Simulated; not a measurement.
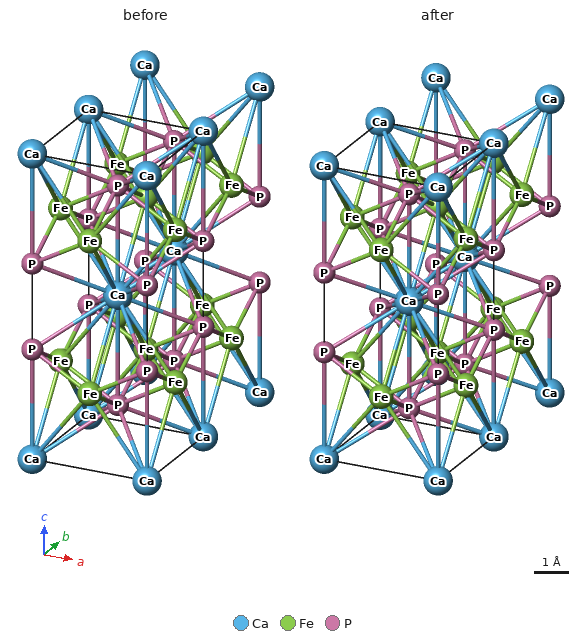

Left: solid CaFe2P2 (built on the ThCr2Si2 type). Right: the same structure after one change, at the same scale. A ball-and-stick model of the conventional cell (2 times the calculation's cell), repeated 1 × 2 × 1 with one cell outlined, seen from a free direction. Lengths and directions refer to the drawn axes.

These are results of DFT PBE, scalar-relativistic, plane waves, PAW, not measurements. Settings: plane-wave cutoff 420 eV; k-point mesh 10 × 10 × 10; occupations gaussian; smearing width 0.05 eV; collinear spin.

> Which change leads from the left to the right?

The volume is changed by −5.5 %. The cell's shape and the atoms are relaxed at that volume.

> And its effect?

The drawn cell changes as follows: a = b 3.827 → 3.794 Å (−0.9 %), c 9.915 → 9.531 Å (−3.9 %); the volume changes by −5.5 %. The largest moves relative to the cell, 0.049 Å, are those of P atoms. Ca and Fe stay in place. Some distances before and after: Ca–P 3.563 → 3.474 Å, Ca–Fe 3.131 → 3.046 Å, Ca–P 3.044 → 2.978 Å, Fe–P 2.199 → 2.189 Å. The space group stays I4/mmm (No. 139). Energy change: +12.7 meV per atom. Pressure: 0.0 GPa before, 5.5 GPa after. It is metallic before and after.

Wall-clock times with 5 atoms in the input: PBE fixed-volume relaxation, 40 s; PBE cell relaxation, 1.8 min. They ran on 4 threads of AMD EPYC 7R43 (Zen 3). The times give a sense of scale, and aren't a controlled comparison. The hosts were shared with other jobs. The program was a development build.
